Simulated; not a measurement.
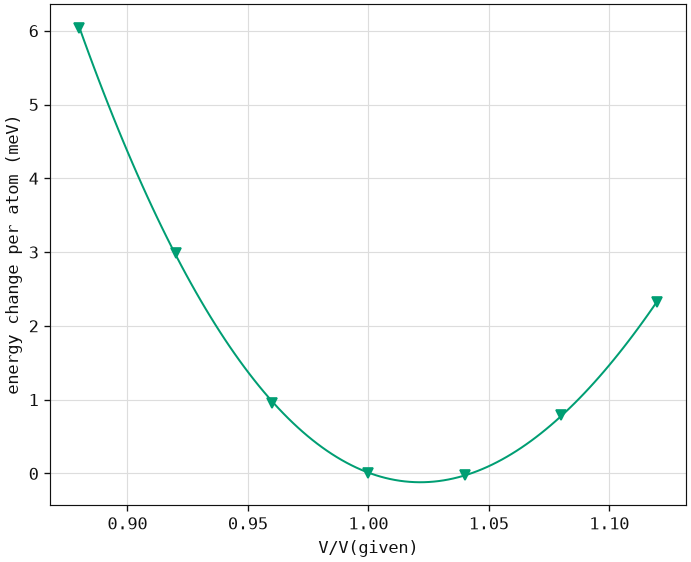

Plotted: energy change per atom against V/V(given) for Cs, space group Fd-3m (No. 227).

The given structure:
```yaml
crystal:
  lattice:
    - [0.00000, 5.67334, 5.67334]
    - [5.67334, 0.00000, 5.67334]
    - [5.67334, 5.67334, 0.00000]
  atoms:
    - { symbol: Cs, position: [0.12500, 0.12500, 0.12500] }
    - { symbol: Cs, position: [0.87500, 0.87500, 0.87500] }
```

Method: plane-wave DFT, scalar-relativistic PAW made under PBE with cores redone for the functional, no dispersion; the given relaxed cell is scaled uniformly, energy at zero smearing counts from the unscaled cell, pressure at the given Fermi-Dirac smearing is positive in compression. Level: r2SCAN, no spin polarisation.

- wave cutoff: 500 eV
- smearing width: 0.1 eV
- k mesh: 6×6×6

V(given) is 182.61 Å³/atom.

This calculation gives: equilibrium volume 186.54 Å³/atom and bulk modulus 0.49 GPa.

Now the level changes from r2SCAN to PBE, each curve being scaled from that level's own relaxed cell. The second calculation uses wave cutoff 420 eV. Predict the effect.

The equilibrium volume rises from 186.54 to 188.57 Å³/atom (+1.1 %) and the bulk modulus rises from 0.49 to 0.69 GPa (+41 %).

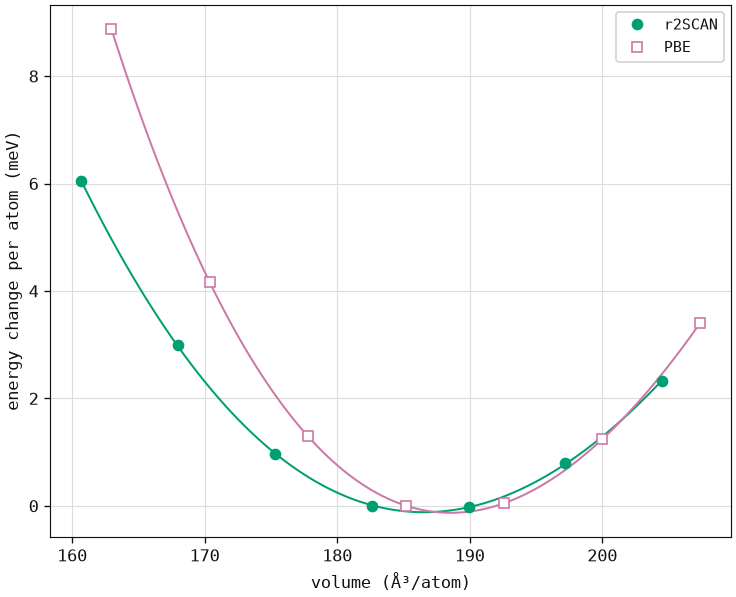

The two results together.

V0 and the bulk modulus come from third-order Birch–Murnaghan fits.

Wall time of the runs with 2 atoms in the input: PBE equation of state (7 runs), 5.5 to 12 s each; r2SCAN equation of state (7 runs), 22 to 38 s each. They ran on one thread of Intel Xeon Platinum 8259CL (Skylake/Cascade Lake). Each time covers all that its run computed. The hosts were shared, so the times are rough. The program was a development build.
